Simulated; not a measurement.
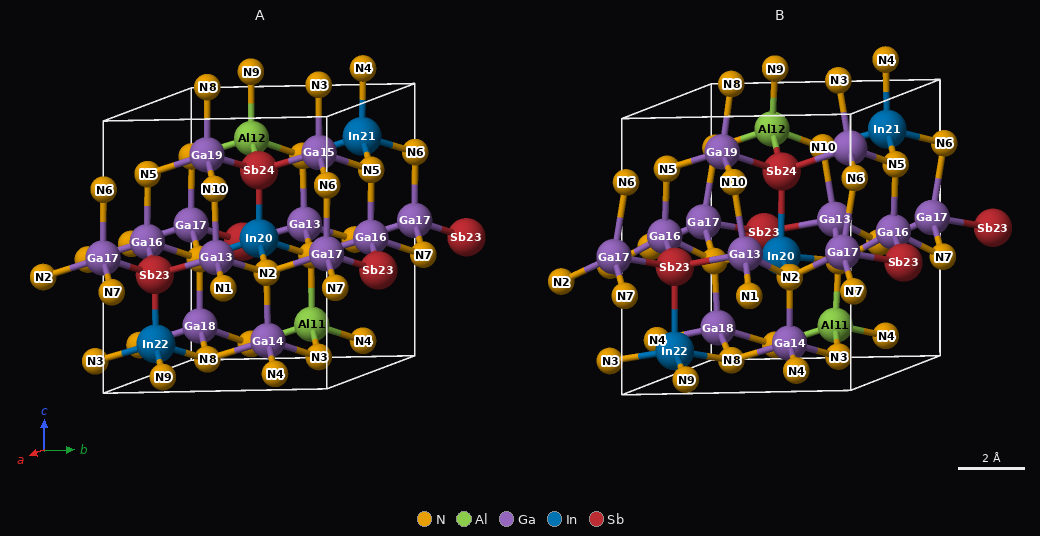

Two geometries of crystalline Al₂In₃Ga₇Sb₂N₁₀ (a generated structure, set up in P1) (coarse preliminary run), drawn at one scale. One is the start of a relaxation, the other its converged end. Style: ball-and-stick. Shown: the cell of the calculation (origin shifted), slightly off an axis.

Level of theory: DFT PBE, scalar-relativistic, plane waves, PAW. Set-up: plane-wave cutoff 420 eV; k-point mesh 2 × 2 × 2; occupations gaussian; smearing width 0.1 eV; mesh shifted by (0.5, 0.5, 0.5); no spin polarisation; cell and atoms relaxed; force threshold 0.04 eV/Å; at most 50 steps.

**Which geometry has the lower energy?**

Structure B is the relaxed one. Case: elements placed on the zinc blende lattice with unlike neighbours. In20 moves most relative to the cell: 0.56 Å along −c. Largest moves by element: In 0.56 Å, Ga 0.33 Å, Al 0.32 Å, N 0.30 Å, Sb 0.24 Å. Cell: a 6.831 → 7.011 Å (+2.6 %), b 6.831 → 6.988 Å (+2.3 %), c 8.367 → 8.486 Å (+1.4 %), β 90.0° → 90.3°, γ 120.0° → 119.6°. Volume +6.9 %. Some distances before and after: In20–Sb24 2.092 → 2.570 Å, In22–Sb23 2.120 → 2.583 Å, Al12–Sb24 2.072 → 2.458 Å, Ga15–Sb24 2.076 → 2.433 Å. Among the angles between lasting bonds that change: Al12–N9–In22 110.0° → 92.1°, Ga15–N3–In22 108.4° → 90.7°, N6–Ga17–Sb23 109.7° → 92.0°. The space group stays P1 (No. 1). The energy falls by 646 meV per atom in 6 accepted moves (7 points after the start). Largest force component: 8.8 eV/Å at the start, 0.015 eV/Å at the end. The pressure goes from 23.90 to 0.23 GPa. The SCF was repeated once at an unchanged geometry on a basis and grid sized afresh for the cell, which shifted the energy by 2.7 meV per atom at most. The run took 57 s on 4 threads of Intel(R) Xeon(R) Platinum 8259CL CPU @ 2.50GHz (Skylake/Cascade Lake) (shared host), peak memory 1.3 GiB.
